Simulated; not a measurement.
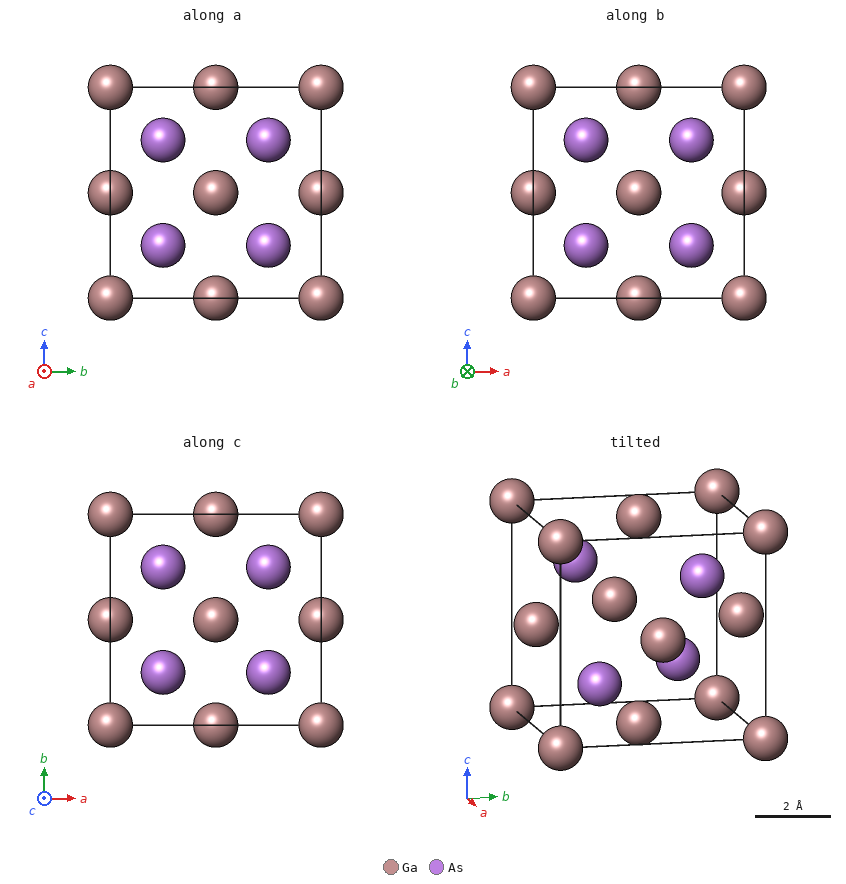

View along the a axis, along the b axis, along the c axis and slightly off an axis, drawn as a spheres-only model. The frame is the conventional unit cell; atoms at its boundary are shown with their periodic copies.

Lattice parameters: a = 5.6662 Å, b = 5.6662 Å, c = 5.6662 Å, α = 90.000°, β = 90.000°, γ = 90.000°.

**Give the structure in the form of a CIF with its space group and independent sites.**

```cif
data_structure
_symmetry_space_group_name_H-M 'F -4 3 m'
_symmetry_Int_Tables_number 216
_cell_length_a 5.6662
_cell_length_b 5.6662
_cell_length_c 5.6662
_cell_angle_alpha 90.000
_cell_angle_beta 90.000
_cell_angle_gamma 90.000
_cell_volume 181.92
loop_
_atom_site_label
_atom_site_type_symbol
_atom_site_symmetry_multiplicity
_atom_site_Wyckoff_symbol
_atom_site_fract_x
_atom_site_fract_y
_atom_site_fract_z
_atom_site_occupancy
Ga1 Ga 4 a 0.0000 0.0000 0.0000 1
As1 As 4 d 0.2500 0.2500 0.7500 1
```

The starting point was a structure type filled with these elements by a generator (whether the compound takes this form wasn't checked). Earlier steps of the study may have refined or changed the cell and positions. It went into a calculation with the program.

Cost: the run behind this (2 atoms in its input) took 7.7 s on 2 threads of Arm Neoverse V1. Command: `dft run input.yaml --threads 2 --pin off --max-ram 2211MiB --backend cpu --events-out ev --progress --plain --runs-dir out`. The host was shared with other jobs. The program was a development build.
